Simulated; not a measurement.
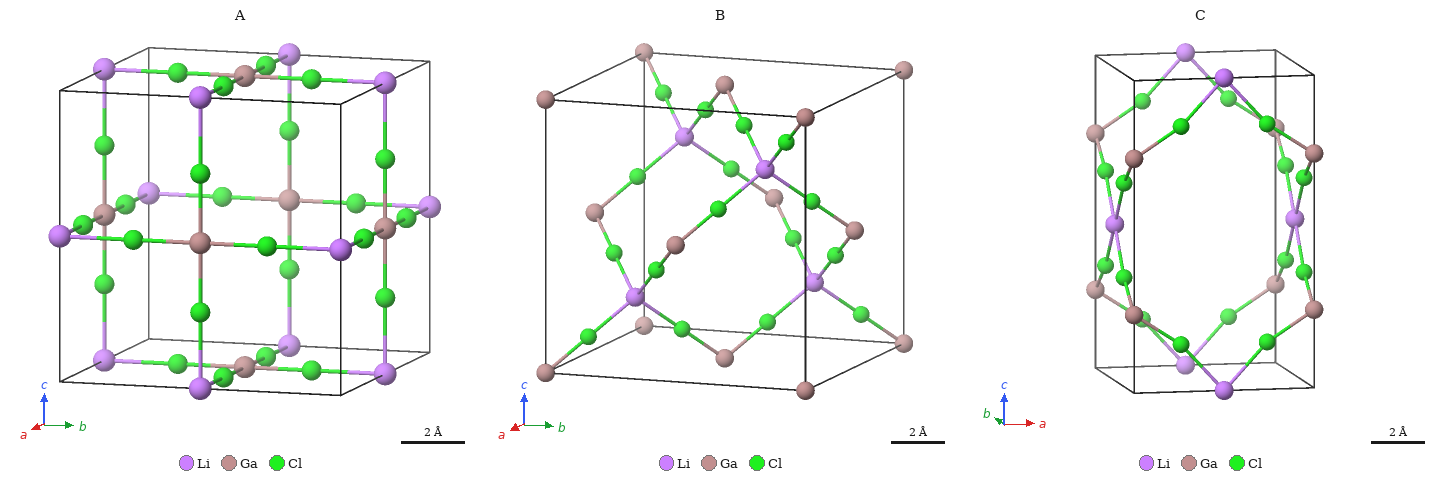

Three structures of LiGaCl$_{4}$, each relaxed to rest (conventional cells in solid outline, small ones repeated, each panel with its own scale). Method: DFT PBE, scalar-relativistic, plane waves, PAW, without spin polarisation.

> What are the structures shown?

A: 18 atoms a cell on a primitive cubic lattice, Pm-3m; B: 24 atoms a cell on a face-centred cubic lattice, F-43m; C: 12 atoms a cell on a primitive tetragonal lattice, P4_2/mmc.

> Which of these is lowest in energy, and how far above it do the others lie?

B, then C (+30 meV/atom) and A (+258 meV/atom), energies at zero smearing.

> Collect the results in a table.

| panel | structure | E − E(lowest) (meV/atom) | volume (Å³/atom) | gap (eV) |
| --- | --- | --- | --- | --- |
| B | F-43m | 0 | 50.2 | 4.07 |
| C | P4_2/mmc | 30 | 50.7 | 3.75 |
| A | Pm-3m | 258 | 47.4 | 2.29 |

Some of these may be structure types tried for this composition rather than known phases, and the most stable form need not be among them. Gaps are taken on the k-mesh, the band path or extra points of each run.

Wall times: PBE cell relaxation (2 runs, 12 to 18 atoms), 2.4 to 3.5 min each; PBE elastic-constant run (6 atoms), 7.1 min. They ran on one thread of Arm Neoverse V1. The times give a sense of scale, and aren't a controlled comparison. The hosts were shared with other jobs. The program was a development build.
